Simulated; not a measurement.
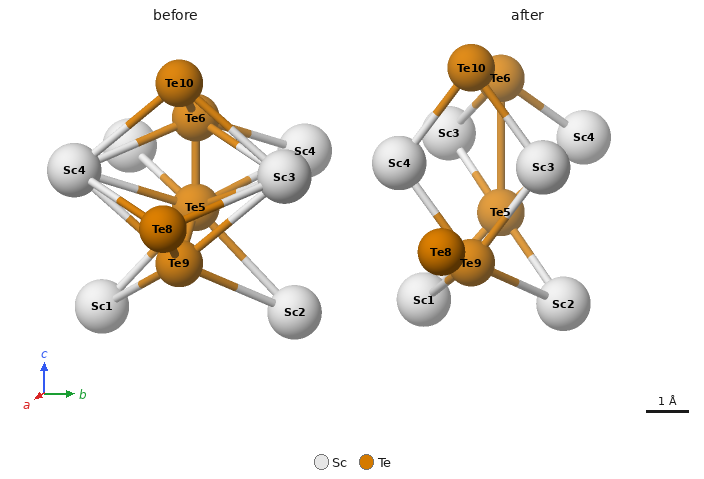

The structure of solid Sc2Te3 (built on the K2P3-69 type type) before (left) and after (right) a relaxation, at one scale.

Style: ball-and-stick. Shown: the atoms within 4.2 Å of the atom that moves most (axes of the conventional cell (4 times the calculation's cell)), slightly off an axis. Lengths and directions refer to the drawn axes.

All numbers below come from an electronic-structure code, DFT, PBEsol, plane waves, PAW. (plane-wave cutoff 420 eV; k-point mesh 4 × 4 × 4; occupations fermi dirac; smearing width 0.03 eV; no spin polarisation; cell and atoms relaxed; force threshold 0.01 eV/Å; at most 120 steps)

Describe what moved and what it gained.

The largest moves relative to the cell, 1.30 Å, are those of Te5, Te6, Te7 and Te8. Te5 goes along [−3 0 −1]. By element the largest moves are Te 1.30 Å, Sc 0.10 Å. Cell: a 8.806 → 10.445 Å (+18.6 %), b 9.579 → 6.940 Å (−27.5 %), c 14.602 → 14.879 Å (+1.9 %). Volume −12.4 %. Near-neighbour distances that change, for instance: Te5–Te8 4.999 → 3.542 Å, Te5–Te9 2.204 → 3.532 Å, Te5–Te6 2.202 → 3.291 Å, Sc3–Sc4 4.352 → 3.361 Å. Near contacts open: Te5–Te9 (2.20 → 3.53 Å), Te6–Te10 (2.20 → 3.53 Å), Te8–Te9 (2.20 → 3.53 Å). Bond angles that change, for instance: Sc1–Te5–Sc4 126.4° → 159.7°, Sc1–Te5–Sc3 75.1° → 103.8°, Sc3–Te5–Te6 71.6° → 56.0°. The space group stays Fmmm (No. 69). After 13 accepted moves (15 points after the start) the energy has fallen by 3416 meV per atom. The largest force component goes from 16 to 0.0052 eV/Å. The pressure goes from 28.42 to −0.01 GPa. At 2 points the geometry stayed and the basis and grid were re-selected for the new cell (energy shift of 1.8 meV per atom at most each time).

Timing: the PBEsol relaxation behind this (10 atoms in its input) took 3.1 min of wall time on 4 threads of AMD EPYC (Zen 3), with a peak memory of 1.2 GiB. The command was `dft run input.yaml --threads 4 --pin off --max-ram 4608MiB --backend cpu --events-out ev --progress --plain --runs-dir out`. The host was shared with other jobs. The program was a development build.
